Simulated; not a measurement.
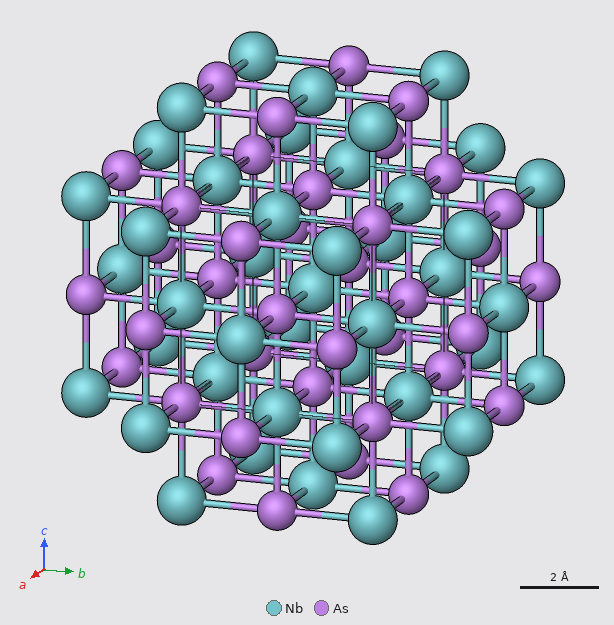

This ball-and-stick model is shown slightly off an axis. The wireframe shows the conventional unit cell. The bonded neighbours beyond the faces are included.

NbAs, rock salt (NaCl type), space group Fm-3m (No. 225), a = 5.276 Å, b = 5.276 Å, c = 5.276 Å, α = 90.00°, β = 90.00°, γ = 90.00°. It goes back to a structure type filled with these elements by a generator (whether the compound takes this form wasn't checked). Earlier steps of the study, as a rule a relaxation of our own, may have changed the cell and positions, so they can lie some per cent off the listed ones. A calculation with the program used it as input.

This one geometry was computed with an electronic-structure code (DFT, plane waves, PAW) at five levels of theory: PBE with spin-orbit coupling, PBEsol, PBE, LDA and r2SCAN.

> Which level gives the highest pressure at this volume, and what does that say about its equilibrium volume?

Highest: PBE with spin-orbit coupling (-0.1 GPa) and PBE (-0.1 GPa), which points to the largest equilibrium volume. Lowest, with the smallest volume: LDA (-8.2 GPa). Levels within 0.5 GPa of each other can't be told apart.

> How does the band gap change with the level of theory?

All levels give a metal.

> Collect the results in a table.

| level | cutoff (eV) | k-mesh of the run's cell | gap (eV) | pressure (GPa) |
| --- | --- | --- | --- | --- |
| PBE with spin-orbit coupling | 420 | 12×12×12 | metal | -0.1 |
| PBEsol | 420 | 12×12×12 | metal | -5.3 |
| PBE | 420 | 12×12×12 | metal | -0.1 |
| LDA | 420 | 12×12×12 | metal | -8.2 |
| r2SCAN | 500 | 12×12×12 | metal | -1.4 |

Gaps are taken on the k-mesh, the band path or extra points of each run.

Wall-clock times with 2 atoms in the input: LDA single point, 2 s; PBEsol single point, 2.2 s; r2SCAN single point, 4.6 s; PBE single point, 11 s; PBE single point with spin-orbit coupling, 14 s. They ran on 2 threads of Arm Neoverse V2. Launch command: `dft run input.yaml --threads 2 --pin off --max-ram 2662MiB --backend cpu --events-out ev --progress --plain --runs-dir out`. This isn't a like-for-like benchmark. The hosts were shared, and the program was a development build.
